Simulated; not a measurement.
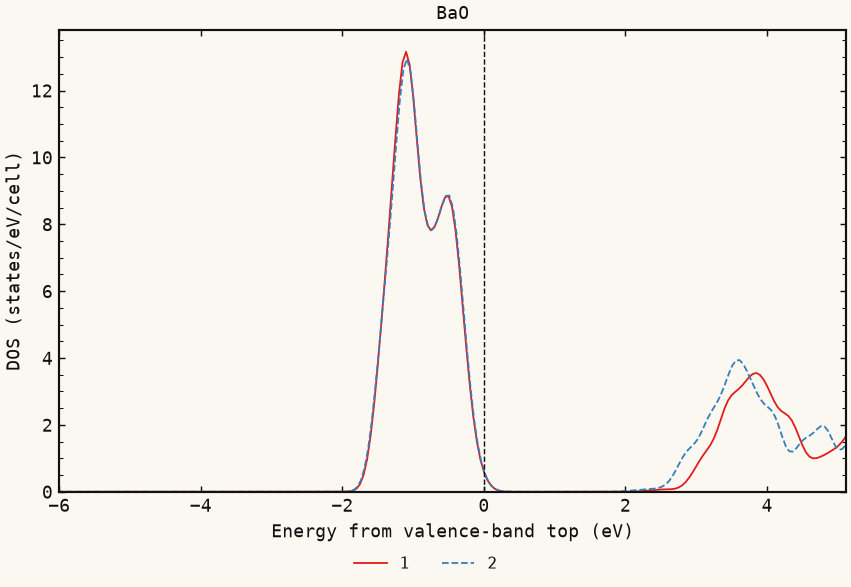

Total densities of states of BaO, space group P6_3/mmc, 4 atoms in the cell, h-MgO (five-fold) type, biaxial (xy) strain +3.2%, by two methods on the same cell. The curves are built from the levels of the k mesh with Gaussians 0.3 eV wide, which also blur the band edges. Each is counted from its own valence-band top.

Question: Which curve is which? The methods: PBE, r2SCAN.

Answer: 1 is r2SCAN; 2 is PBE. r2SCAN gives a gap of 2.37 eV and PBE gives a gap of 2.12 eV.

Settings. r2SCAN: DFT, r2SCAN, plane waves, PAW, no spin polarisation, 6×6×6 k mesh, 500 eV cutoff. PBE: DFT, PBE, plane waves, PAW, no spin polarisation, 6×6×6 k mesh, 420 eV cutoff, Fermi-Dirac smearing of 0.02 eV.

Wall time of the runs with 4 atoms in the input: PBE single point, 5 s; r2SCAN single point, 12 s. They ran on 4 threads (processor not recorded). The times give a sense of scale, and aren't a controlled comparison. The program was a development build.
